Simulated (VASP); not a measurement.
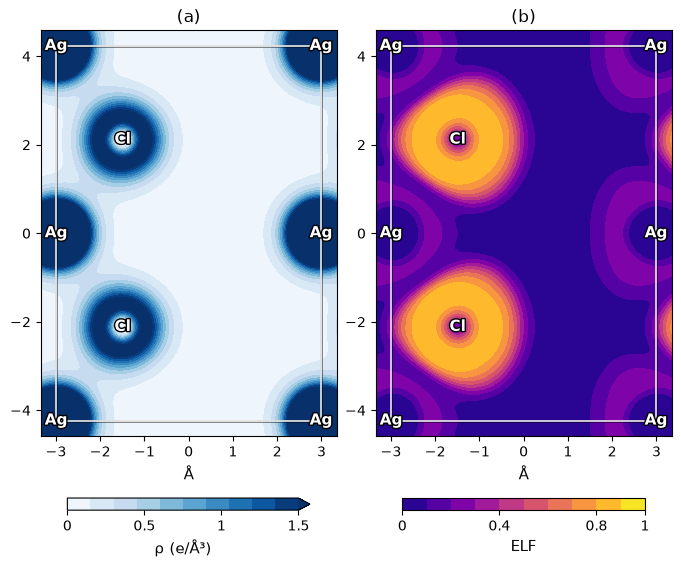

Figure 1: AgCl. (a) valence charge density (pseudo); (b) ELF on the (110) plane of the conventional cell.

Space group F-43m; a generated structure, not necessarily the stable one; computed pressure about −4 GPa in this cell.

These are results of Kohn-Sham DFT of a periodic cell, LDA, VASP PAW LDA potentials, recommended in VASP, not measurements.

Core electrons are frozen (PAW), and the valence fields are smoothed inside the atomic spheres.

> What do the fields say about this system?

- Atoms in the plane: Ag and Cl.
- Ag–Cl (2.59 Å): ρ is about 0.33 e/Å³ halfway; the ELF peaks at about 0.90 in the valence shell of Cl, 0.7 Å from its nucleus, and drops to about 0.15 between the two atoms (no shared electron pair shows on this line).
- Between the atoms the lowest density in this plane is 0.006 e/Å³.

> Does the calculation make it a metal, or give it a gap?

It is gapped, with a Kohn–Sham gap of 0.97 eV at the computed k-points, an upper bound to the gap of this method.

Cost: the LDA single point behind this (2 atoms in its input) took 4.3 s of wall time on one MPI rank of Intel Xeon 6975P-C (Granite Rapids). The command was `mpirun -np 1 vasp_std > vasp.out`. The host was shared, so the time is rough.
